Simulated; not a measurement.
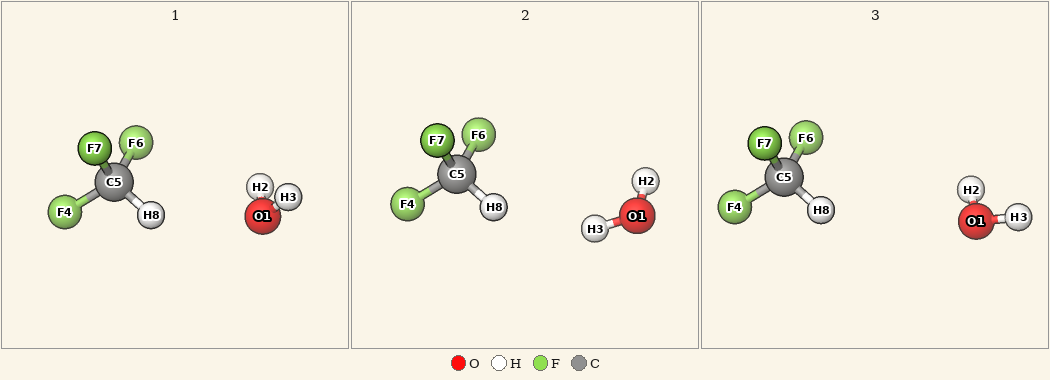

The pair H₂O···CHF₃. The turn is about an axis along (−0.08, −0.99, 0.06) in the frame of the relaxed pair, normal to the line between the partners. The first coordinate is: distance C5···O1; the second: turn of O1, H2, H3 about its own atom O1. The scan uses an 11 × 10 grid. Points are written as (first, second). Energies: kJ/mol, counted from the lowest grid point. All numbers below come from RKS BHLYP-D4/def2-SVPD.

The numbered pictures are structures from this grid.

Rank them by energy, lowest first.

Answer. 1, at (3.298 Å, 72°): 4.7 kJ/mol; 3, at (4.265 Å, 36°): 13.3 kJ/mol; 2, at (4.003 Å, −144°): 19.9 kJ/mol.

The map, with the structures marked:

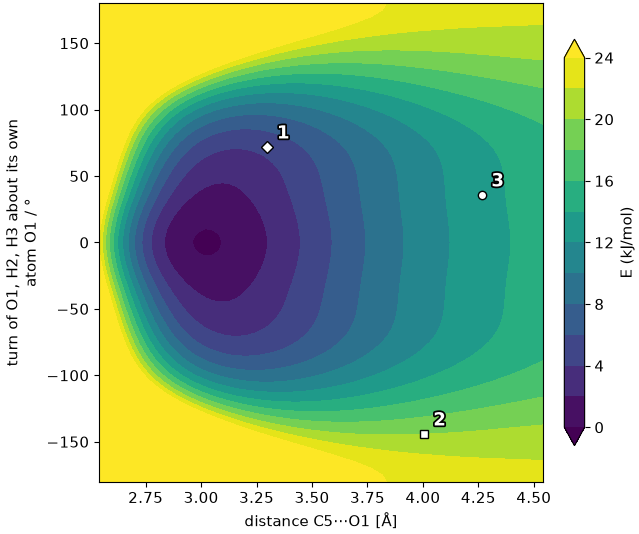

Drawn: filled contours, one colour for all values above the top of the scale. Between grid points the surface is interpolated.

Run time: the run behind this (8 atoms in its input) needed 9.3 min of wall time on one thread of Arm Neoverse V2. The host was shared, so the time is rough. The program was a development build.
